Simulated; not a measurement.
System: CaSe, space group P6_3/mmc (No. 194), 4 atoms in the cell, relaxed with r2SCAN; a = 5.006 Å, c = 5.876 Å (hexagonal axes). Starting point: PBE, built-in PAW set, no spin polarisation, no spin-orbit coupling, 6×6×2 k mesh, 420 eV cutoff, fixed occupations. Many-body step: G0W0 with empty bands 380, screening cutoff 120 eV and frequency treatment contour deformation.

In PBE the smallest gap over these k points is 2.44 eV, with direct gaps of 2.57 eV at Γ, 3.00 eV at K and 3.54 eV at M.

> What does G0W0 give?

Over the k points that were corrected, the smallest gap goes from 2.44 eV in PBE (Γ to K) to 3.74 eV in G0W0 (direct at Γ), a change of +1.30 eV (+53 %). Counted from the valence top, the lowest empty level moves by +1.17 eV at Γ, +1.87 eV at K and +2.02 eV at M; over the 10 points that were corrected the shifts run from +1.17 to +2.12 eV: a spread of 0.95 eV on a mean of 1.78 eV, so one scissor shift doesn't describe this level. Only two empty levels a point were corrected, so a higher one could drop under them. At M two empty levels change order: the one that is lowest in PBE moves by +2.10 eV. The quasiparticle weight (renormalisation factor) lies between 0.75 and 0.81 for the top filled and first empty levels.

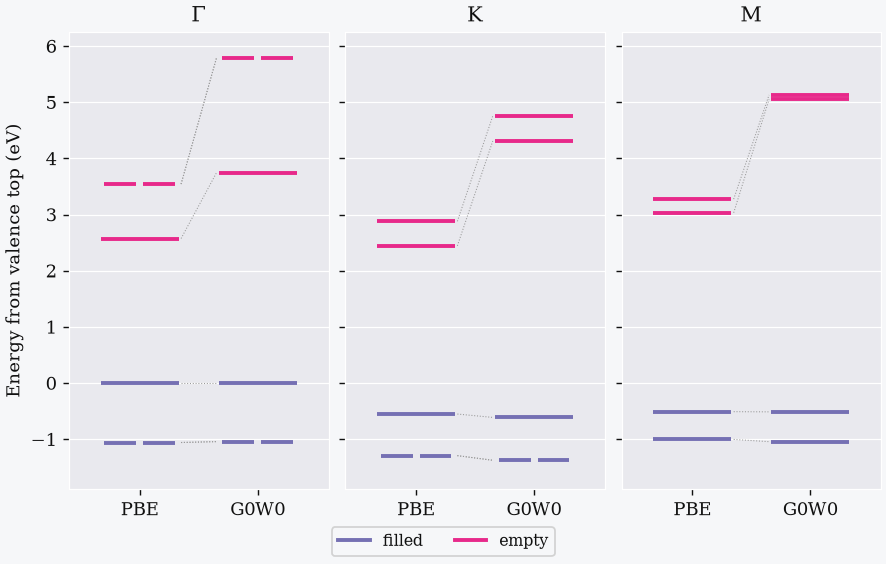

Levels at Γ, K and M in PBE and in G0W0, each set counted from its own valence top. Degenerate partners of corrected states are drawn at the same energy.

```
k point  PBE direct gap (eV)  G0W0 direct gap (eV)
      Γ                 2.57                  3.74
      K                 3.00                  4.92
      M                 3.54                  5.56
```

The k mesh is coarse (spacing up to 0.53 Å⁻¹), so the values aren't converged. Spin-orbit coupling is left out, which matters for Se. The usual form of CaSe is rocksalt. Bands, cutoffs and mesh are finite, so these values aren't at the basis limit.

The run behind this (4 atoms in its input) took 8.1 min on 2 threads of Arm Neoverse V1, with a peak memory of 0.98 GiB. Command: `dft run input.yaml --threads 2 --pin off --max-ram 2211MiB --backend cpu --events-out ev --progress --plain --runs-dir out`. The host was shared with other jobs. The program was a development build.
